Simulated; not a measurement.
LaSb (space group P6_3/mmc, No. 194): coordinates from a relaxation with DFT, PBEsol, plane waves, PAW; the starting structure was generated, so it need not be a known form of this composition.

```cif
data_structure
_symmetry_space_group_name_H-M 'P 1'
_symmetry_Int_Tables_number 1
_cell_length_a 5.4835
_cell_length_b 5.4835
_cell_length_c 6.3973
_cell_angle_alpha 90.000
_cell_angle_beta 90.000
_cell_angle_gamma 120.000
_cell_volume 166.59
loop_
_atom_site_label
_atom_site_type_symbol
_atom_site_fract_x
_atom_site_fract_y
_atom_site_fract_z
_atom_site_occupancy
La1 La 0.33333 0.66667 0.25000 1
La2 La 0.66667 0.33333 0.75000 1
Sb1 Sb 0.66667 0.33333 0.25000 1
Sb2 Sb 0.33333 0.66667 0.75000 1
```

Bonds are taken as La–Sb below 3.6 Å. The graph is simplified in the usual way: terminal and isolated atoms are pruned, two-connected atoms become edges.

Derive the underlying net.

The result is a uninodal 5-connected, three-periodic net: La and Sb are 5-connected nodes. It is the bnn net, known from eclipsed honeycomb layers linked along c. It is a single net, without interpenetration.

```
     node  links  point symbol              coordination sequence
La and Sb      5         4⁶·6⁴  5 14 29 50 77 110 149 194 245 302
```

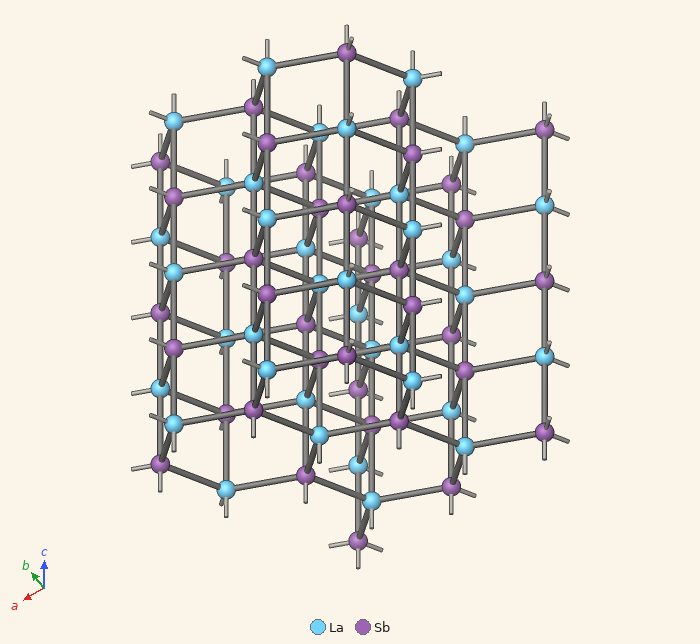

Nodes are coloured by element. Edges to nodes outside the piece are drawn as stubs.

Timing: the PBEsol relaxation behind this (4 atoms in its input) took 35 s of wall time on 2 threads (processor not recorded). Command: `dft run input.yaml --threads 2 --pin off --max-ram 2211MiB --backend cpu --events-out ev --progress --plain --runs-dir out`. The program was a development build.
